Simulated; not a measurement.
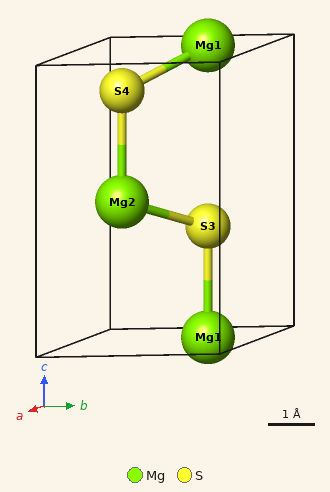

**Figure 1.** The input geometry (ball-and-stick view of the cell of the calculation, seen slightly off an axis; atoms are numbered from 1 in the order of the input).

## Wannier-function calculation of MgS

The run: Wannier-function calculation of MgS (P6₃mc, 4 atoms in the cell). Method and program: DFT, PBE, plane waves, PAW, no spin polarisation.

The structure was built on a prototype by a generator. The geometry comes from this level: r2SCAN. It belongs to a series of runs on one base structure; here: one more shell. Figures and captions count atoms from 1; the log counts them from 0 in places.

Input:
```yaml
crystal:
  lattice:
    - [4.028625632, 0.0, 0.0]
    - [-2.014312816, 3.4888921397, 0.0]
    - [0.0, 0.0, 6.4543927776]
  atoms:
    - { symbol: Mg, position: [0.3333333333, 0.6666666667, -0.0028727191] }
    - { symbol: Mg, position: [0.6666666667, 0.3333333333, 0.4971272809] }
    - { symbol: S, position: [0.3333333333, 0.6666666667, 0.3778727191] }
    - { symbol: S, position: [0.6666666667, 0.3333333333, 0.8778727191] }
kpoints:
  mp_grid: { grid: [6, 6, 4] }
  band_path:
    path:
      - [[0.0, 0.0, 0.0], [0.5, -3.985455483862e-17, 1.734033756286e-35], [0.3333333333333, 0.3333333333333, 3.468067512571e-35], [0.0, 0.0, 0.0], [0.0, -7.348181866542e-53, 0.5], [0.5, -3.985455483862e-17, 0.5], [0.3333333333333, 0.3333333333333, 0.5], [0.0, -7.348181866542e-53, 0.5]]
      - [[0.5, -3.985455483862e-17, 0.5], [0.5, -3.985455483862e-17, 1.734033756286e-35]]
      - [[0.3333333333333, 0.3333333333333, 0.5], [0.3333333333333, 0.3333333333333, 3.468067512571e-35]]
    npoints: 10
hamiltonian:
  xc: pbe
scf:
  occupations: { method: fixed }
  n_extra_bands: 6
output:
  forces: false
  stress: false
  eigenvalues: true
  wannier:
    kmesh: [6, 6, 4]
    projections: [{ species: S, l: s, shell: 3 }, { species: S, l: p, shell: 3 }]
    minimise: true
    write_hr: true
    conv_tol: 1.0e-08
    max_iter: 1000
  write_density: true
  write_potential: true
  elf: true
  volumetric_format: npy
```

File wannier.win:
```
! dft wannier90 interface
! projections by site (counted from 0) and shell: 2 3S, 3 3S, 2 3P, 3 3P
! states of the run's bands (counted from 1): 9-16
! their least projectability: 0.9410
num_bands = 8
num_wann  = 8
num_iter  = 2000
conv_tol = 1e-8
conv_window = 5
guiding_centres = true
write_hr = true

begin unit_cell_cart
Ang
        4.028625632029364                      0.0                      0.0
       -2.014312816014682       3.4888921396745696                      0.0
                      0.0                      0.0             6.4543927776
end unit_cell_cart

begin atoms_frac
Mg        0.3333333333333333       0.6666666666666666            -0.0028727191
Mg        0.6666666666666666       0.3333333333333333             0.4971272809
S         0.3333333333333333       0.6666666666666666             0.3778727191
S         0.6666666666666666       0.3333333333333333             0.8778727191
end atoms_frac

mp_grid = 6 6 4
```

Run on 4 threads of Arm Neoverse N1, 60 GiB of memory available, shared host.

Launch command:
```bash
dft run input.yaml --threads 4 --pin off --max-ram 3686MiB --backend cpu --events-out ev --progress --plain --runs-dir out
```

Output:
```
scf.n_extra_bands = 6 over 16 filled bands (N_el = 32.0): the run solves 22 bands
Engine: dft, aarch64-unknown-linux-gnu
Pseudopotentials: kind: paw
Pseudopotential: Mg, paw, valence charge 10, recommended cutoff 420 eV (normal), Mg.paw
Pseudopotential: S, paw, valence charge 6, recommended cutoff 420 eV (normal), S.paw
Functional definition: PBE
  parameter kappa = 0.804
  parameter beta = 0.06672455060314922
  exchange = pbe_x(kappa = kappa, mu = beta*pi^2/3)
  correlation = pbe_c(beta = beta)
Crystal: 4 atoms, lattice volume = 90.719 Å³
Basis set: ecut = 420 eV, 1785 PW (Γ)
Bands: 22, of which v1, the nominal top of the filled ones, is band 16 counted from 1 (15 counted from 0)
Symmetry: 12 space group operations
Space group: P63mc (ITA 186), of the structure as read, at distance tolerance 4.5e-5 Å
k-points: 21 of 144 (time reversal used)
Non-local potential: Mg, projectors of the file, l = 0: 3, l = 1: 2, l = 2: 1
Non-local potential: S, projectors of the file, l = 0: 2, l = 1: 2, l = 2: 2
PAW form: soft (Blöchl's): semilocal exchange-correlation on the pseudo side does not see the compensation charge
PAW one-centre angular grid: Mg, 110 points (default); XC on 64 Gauss nodes
PAW one-centre angular grid: S, 110 points (default); XC on 64 Gauss nodes
Initial density: superposition of atomic densities (neutral atoms: chi_scale 0, normalization atom), corrected by the library's trained network
Initial wavefunctions: pseudopotential atomic-orbital guess
Functional: x = pbe(κ = 0.804, μ = 0.2195149727645171), c = pbe(β = 0.06672455060314922)
SCF iter   1: F=—  HF=-5657.474226 eV  |F-HF|=—  |Δ(HF+E_count)|=         —  Δρ=5.93e-4  dr2=2.03e-4  ethr=1.77e-3  ⟨swp⟩=5.0  Hψ=1942  notcnv=0  defer=78
preconditioner: auto → Resta (q_TF=auto, 2.293 Å⁻¹)  ε∞=3.2  [insulator: Δε(μ)=3.469 eV  Ē_g=10.504 eV  n_scr=22 (ndim 8)  ℏωp=15.6 eV  f_vac=0.036  ε∞_Penn≈3.2]
SCF iter   2: F=—  HF=-5657.470933 eV  |F-HF|=—  |Δ(HF+E_count)|=   3.29e-3  Δρ=3.70e-4  dr2=1.49e-4  ethr=6.34e-7  ⟨swp⟩=3.0  Hψ=1072  notcnv=0  defer=83
SCF iter   3: F=—  HF=-5657.470907 eV  |F-HF|=—  |Δ(HF+E_count)|=   2.55e-5  Δρ=2.29e-4  dr2=5.67e-5  ethr=4.66e-7  ⟨swp⟩=2.0  Hψ=538  notcnv=0  defer=79
SCF iter   4: F=—  HF=-5657.470938 eV  |F-HF|=—  |Δ(HF+E_count)|=   3.09e-5  Δρ=7.44e-5  dr2=4.62e-6  ethr=1.77e-7  ⟨swp⟩=3.0  Hψ=789  notcnv=0  defer=79
SCF iter   5: F=—  HF=-5657.470946 eV  |F-HF|=—  |Δ(HF+E_count)|=   7.70e-6  Δρ=4.35e-5  dr2=1.55e-6  ethr=1.44e-8  ⟨swp⟩=2.2  Hψ=616  notcnv=0  defer=84
SCF iter   6: F=—  HF=-5657.470946 eV  |F-HF|=—  |Δ(HF+E_count)|=   5.53e-7  Δρ=1.27e-5  dr2=1.32e-7  ethr=4.86e-9  ⟨swp⟩=3.0  Hψ=760  notcnv=0  defer=84
SCF iter   7: F=-5657.470946 eV  HF=-5657.470946 eV  |F-HF|=2.08e-9  |Δ(HF+E_count)|=   4.28e-8  Δρ=1.89e-6  dr2=3.83e-9  ethr=3.13e-10  ⟨swp⟩=8.0  Hψ=1939  notcnv=0
SCF 1 converged in 7 iterations: F = -5657.470946 eV  dr2 = 3.83e-9
  greatest PAW one-centre occupation: 1.000 electrons in one spin orbital (limit 2), on the Mg atom at site 1 (counted from 0), in its partial waves of l = 0
```

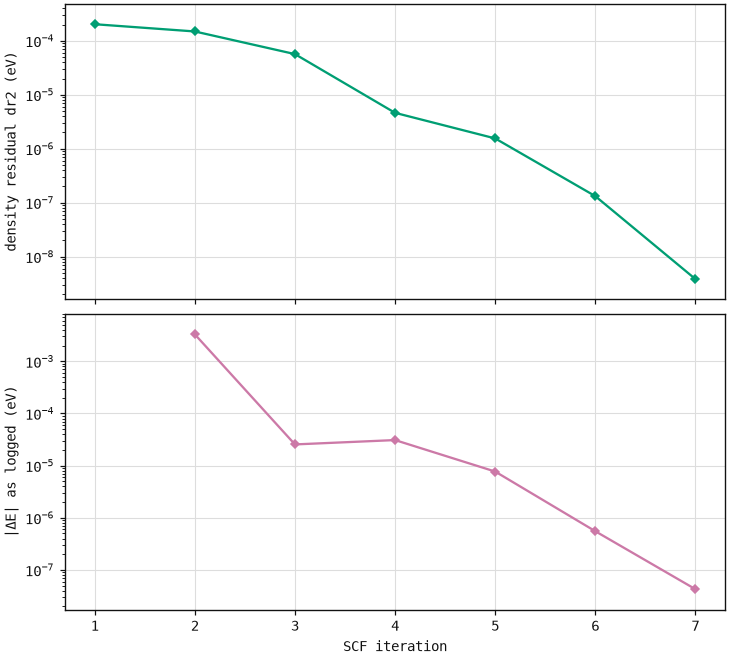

**Figure 2.** Convergence of the self-consistent field: density residual dr2 and size of the energy change against the SCF iteration. The residual falls at every step.

```
NSCF: frozen V_eff on 93 k-points
NSCF: frozen V_eff on 24 k-points
the Wannier pass solved 24 of the 144 points of its mesh, and has the states at the others by symmetry: states obtained by the crystal's operations at points that were solved too leave a residual of 1.68e-13 eV (read by the count's bands and the next), within 6.67e-6 eV
SCF converged after 7 iterations
Free energy (F): -5657.470946 eV
Harris-Foulkes:  -5657.470946 eV  (|F-HF|=2.08e-9)
Internal energy: -5657.470946 eV  (E = F + TS)
E sigma→0 (E₀):  -5657.470946 eV
Fermi energy:    3.228956 eV
--- Per-component energies (eV) ---
  E_band       = -739.885717
  E_kinetic    = 368.310979
  E_local      = -3773.110745  (includes V_loc(G=0)·N_el)
  E_nonlocal   = 247.177188
  E_hartree    = 1367.930126
  E_xc         = -254.254217
  E_vxc        = -252.280846  (∫ρ·V_xc dr)
  E_paw        = -1785.522021  (= ΣΔE_a)
  E_vpaw       = -65.842197  (= ΣTr[D̂ρ^β])
  E_aug_tail   = -0.000003  (compensation charges beyond the density's cutoff)
  E_ewald      = -1828.002252
  E_smearing   = -0.000000  (= −TS)
  E_closure    = -0.000000  (closes the sum)
  Σ components = -5657.470946   (vs F -5657.470946, Δ=0.00e0)
--- Band table (eV; the first three rows and the last of 21) ---
  k-point 0: bands = ["-70.6446", "-70.6445", "-37.4037", "-37.4010", "-37.3985", "-37.3985", "-37.3980", "-37.3980", "-8.1442", "-7.4190", "0.0348", "2.7085", "2.7085", "3.1168", "3.1168", "3.2290", "6.7019", "7.9693", "10.7527", "10.7527", "11.4120", "11.7534"]
  k-point 1: bands = ["-70.6446", "-70.6446", "-37.4033", "-37.4014", "-37.3984", "-37.3984", "-37.3981", "-37.3981", "-8.0513", "-7.5413", "0.3918", "2.5282", "2.7650", "2.7650", "3.0535", "3.0535", "7.3847", "8.1097", "10.7128", "10.7128", "11.0243", "11.3878"]
  k-point 2: bands = ["-70.6446", "-70.6446", "-37.4023", "-37.4023", "-37.3983", "-37.3983", "-37.3983", "-37.3983", "-7.8106", "-7.8106", "1.3328", "1.3328", "2.9058", "2.9058", "2.9058", "2.9058", "8.1806", "8.1806", "10.8435", "10.8435", "10.8925", "10.8925"]
  k-point 20: bands = ["-70.6445", "-70.6445", "-37.4024", "-37.4024", "-37.3995", "-37.3995", "-37.3994", "-37.3994", "-7.2888", "-7.2888", "0.4745", "0.4745", "1.2804", "1.2804", "2.7193", "2.7193", "9.0342", "9.0342", "9.6313", "9.6313", "11.6332", "11.6332"]
Wannier search: line search 1 of at most 1000: gauge-dependent spread (as the search counts it) 4.0748717 Å², largest recent change 1.5e-1 Å² and fall left 2.8e-3 Å² against conv_tol 1.0e-8 Å², 0 stops escaped
```

File rho_z.tsv:
```
# z_ang	rho[e/angstrom^3]
# format = dft-planar-average/11
# lattice	4.028625632	0.000000000	0.000000000
# lattice	-2.014312816	3.488892140	0.000000000
# lattice	0.000000000	0.000000000	6.454392778
# sites	4
# site	12	0.000000000	2.325928093	-0.018541657
# site	12	2.014312816	1.162964047	3.208654731
# site	16	0.000000000	2.325928093	2.438938949
# site	16	2.014312816	1.162964047	5.666135338
0.000000	1.084127e0
0.143431	8.740357e-1
0.286862	5.316254e-1
0.430293	2.510858e-1
0.573724	1.118295e-1
0.717155	6.779200e-2
0.860586	5.788945e-2
1.004017	5.954803e-2
1.147448	6.892982e-2
1.290879	8.552763e-2
1.434310	1.103995e-1
1.577740	1.444520e-1
1.721171	1.860712e-1
1.864602	2.289328e-1
2.008033	2.641669e-1
2.151464	2.867116e-1
2.294895	3.006230e-1
2.438326	3.158789e-1
2.581757	3.492621e-1
2.725188	4.449147e-1
2.868619	6.512693e-1
3.012050	9.229137e-1
3.155481	1.091407e0
3.298912	1.007720e0
3.442343	7.061557e-1
3.585774	3.748003e-1
3.729205	1.649435e-1
3.872636	8.255963e-2
4.016067	6.078042e-2
4.159498	5.764747e-2
4.302929	6.335332e-2
4.446359	7.627991e-2
4.589790	9.684696e-2
4.733221	1.262837e-1
4.876652	1.645971e-1
5.020083	2.079046e-1
5.163514	2.479951e-1
5.306945	2.770012e-1
5.450376	2.941666e-1
5.593807	3.073892e-1
5.737238	3.283869e-1
5.880669	3.854021e-1
6.024100	5.337186e-1
6.167531	7.875081e-1
6.310962	1.032299e0
```

File v_z.tsv:
```
# z_ang	v_es[eV]	v_tot[eV]
# format = dft-planar-average/11
# xc	pbe
# density_cutoff_ev	1680
# datasets	Mg=:simpson_from_first_knot:soft	S=:simpson_from_first_knot:soft
# lattice	4.028625632	0.000000000	0.000000000
# lattice	-2.014312816	3.488892140	0.000000000
# lattice	0.000000000	0.000000000	6.454392778
# sites	4
# site	12	0.000000000	2.325928093	-0.018541657
# site	12	2.014312816	1.162964047	3.208654731
# site	16	0.000000000	2.325928093	2.438938949
# site	16	2.014312816	1.162964047	5.666135338
0.000000	-2.740177e0	-1.234173e1
0.143431	-1.337132e0	-1.028115e1
0.286862	4.426647e-1	-7.721343e0
0.430293	2.391702e0	-4.941565e0
0.573724	4.131670e0	-2.414111e0
0.717155	5.430937e0	-5.665525e-1
0.860586	6.328793e0	5.071396e-1
1.004017	6.983455e0	1.159125e0
1.147448	7.432208e0	1.412027e0
1.290879	7.620971e0	1.251847e0
1.434310	7.489253e0	7.037092e-1
1.577740	6.910778e0	-4.051854e-1
1.721171	5.712248e0	-2.192639e0
1.864602	4.034265e0	-4.446297e0
2.008033	2.354908e0	-6.668414e0
2.151464	1.021266e0	-8.545873e0
2.294895	2.209745e-2	-1.003305e1
2.438326	-8.329036e-1	-1.124169e1
2.581757	-1.775167e0	-1.237940e1
2.725188	-2.848126e0	-1.349093e1
2.868619	-3.708737e0	-1.421864e1
3.012050	-3.887662e0	-1.415282e1
3.155481	-3.276000e0	-1.315019e1
3.298912	-2.089653e0	-1.137854e1
3.442343	-4.880593e-1	-9.055503e0
3.585774	1.419539e0	-6.328500e0
3.729205	3.308491e0	-3.618895e0
3.872636	4.840034e0	-1.383397e0
4.016067	5.919151e0	4.522728e-2
4.159498	6.680517e0	8.740142e-1
4.302929	7.236268e0	1.342925e0
4.446359	7.562947e0	1.376616e0
4.589790	7.599788e0	1.034824e0
4.733221	7.269125e0	2.312229e-1
4.876652	6.391459e0	-1.216728e0
5.020083	4.906600e0	-3.291226e0
5.163514	3.164320e0	-5.588990e0
5.306945	1.638740e0	-7.657344e0
5.450376	4.896016e-1	-9.334628e0
5.593807	-4.082549e-1	-1.065984e1
5.737238	-1.282281e0	-1.180796e1
5.880669	-2.307857e0	-1.295261e1
6.024100	-3.338109e0	-1.393359e1
6.167531	-3.901741e0	-1.430063e1
6.310962	-3.670045e0	-1.376535e1
```

File wannier.spreads.toml:
```
omega_i_ang2 = 9.288118409455137
omega_d_ang2 = 0.0009521914427133821
omega_od_ang2 = 1.615935450850369
omega_total_ang2 = 10.90500605174822
least_projectability = 0.9409816891293896
b_vectors_match_mmn = true
n_iter = 31
converged = true
rejected_fitted_steps = 0

[[wannier]]
r = [-0.47658668613810296, 2.050770640267227, 2.630780663634889]
spread = 1.357390324383017

[[wannier]]
r = [2.490899502851002, 1.438121497860961, 5.857977052309985]
spread = 1.357390324739285

[[wannier]]
r = [1.5377261302535512, 1.438121498540427, 5.857977054086585]
spread = 1.357390324924367

[[wannier]]
r = [2.014312815957493, 0.6126491433655886, 5.857977053207902]
spread = 1.357390324978624

[[wannier]]
r = [-0.0000000016155352692475777, 2.8762429962159572, 2.6307806643907035]
spread = 1.3573903252338209

[[wannier]]
r = [0.47658668655678443, 2.05077064281996, 2.630780665220555]
spread = 1.357390325493128

[[wannier]]
r = [2.0143128149919636, 1.1629640465557058, 5.085943100202706]
spread = 1.3803320509272474

[[wannier]]
r = [0.000000001132808424308116, 2.325928093245002, 1.8587467114288563]
spread = 1.3803320510683648

[[curvature_check]]
after_line_search = 15
omega_tilde_before_ang2 = 2.125202822723808
krylov_steps = 40
lowest_ritz_value_ang2 = -1.1011944329230094
residual_ang2 = 1.771590227080018e-17
settled = true
first_negative_step = 3
curvature_along_ang2 = -1.1011218766794584
angle_rad = 0.6223353699590397
omega_tilde_after_ang2 = 1.9381175015608156
outcome = "escaped"

[[curvature_check]]
after_line_search = 31
omega_tilde_before_ang2 = 1.6168876422930822
krylov_steps = 29
lowest_ritz_value_ang2 = 0.5637114351960715
residual_ang2 = 5.316188405935243e-9
settled = true
outcome = "no-negative-curvature"
```

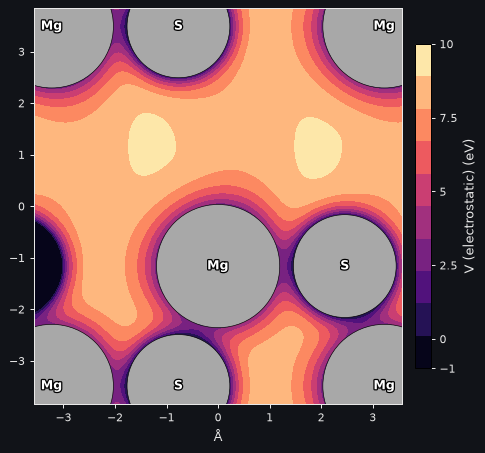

**Figure 3.** Electrostatic potential energy of an electron on the (110) plane of the conventional cell. Grey discs, where drawn, cover atomic cores. The section cuts through Mg and S sites. Outside the cores the potential energy rises away from the atoms and is highest about 2.4 Å from the nearest atoms; outside the discs it spans about 9 eV, and its zero is arbitrary. In a PAW calculation such maps are meaningful between the atoms, not at the nuclei.

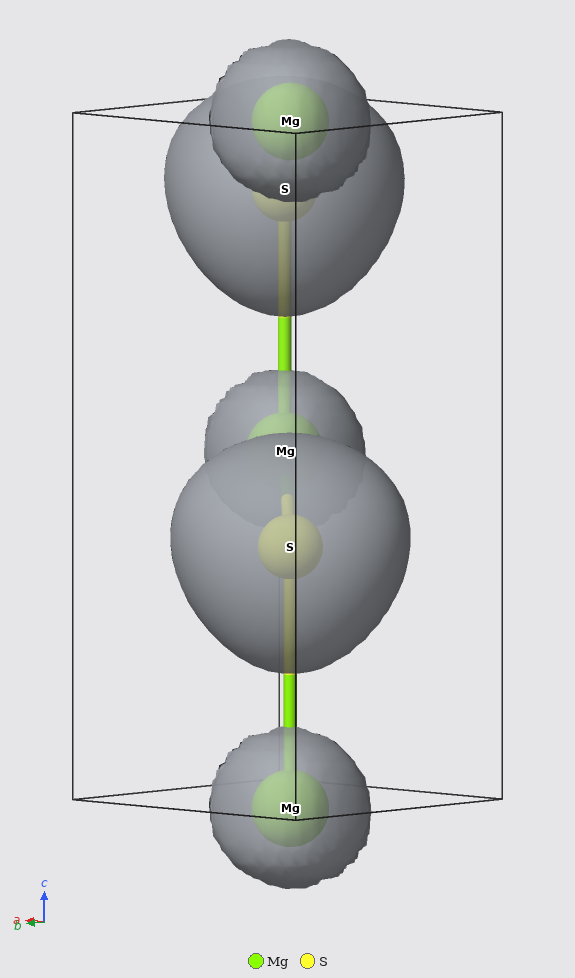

**Figure 4.** Isosurface of the valence charge density (pseudo) at 0.4 e/Å³ (grey), seen at an oblique angle. Sticks mark near contacts. The outline is the cell set on symmetry axes. At this value the density breaks into separate islands; it holds about 75 % of the electrons treated as valence (semicore included). It is pinched off along the Mg–S (2.45 Å) contacts. On the grid the lowest density along these lines, outside the cores, is 0.26 e/Å³ (Mg–S, 2.45 Å).

Summary:

| quantity | value |
| --- | --- |
| outcome | converged |
| space group (tolerance 0.01 Å) | P6₃mc (186) |
| electrons treated | 32 |
| free energy | −5657.4709 eV |
| total spread of the Wannier functions | 10.905 Å² |
| Fermi energy | 3.229 eV |
| gap on the k-point mesh | 3.47 eV |
| wall time | 7.3 s (CPU time 26 s) |
| peak memory | 0.43 GiB |

Notes:

Settings noted for this run: one more shell.
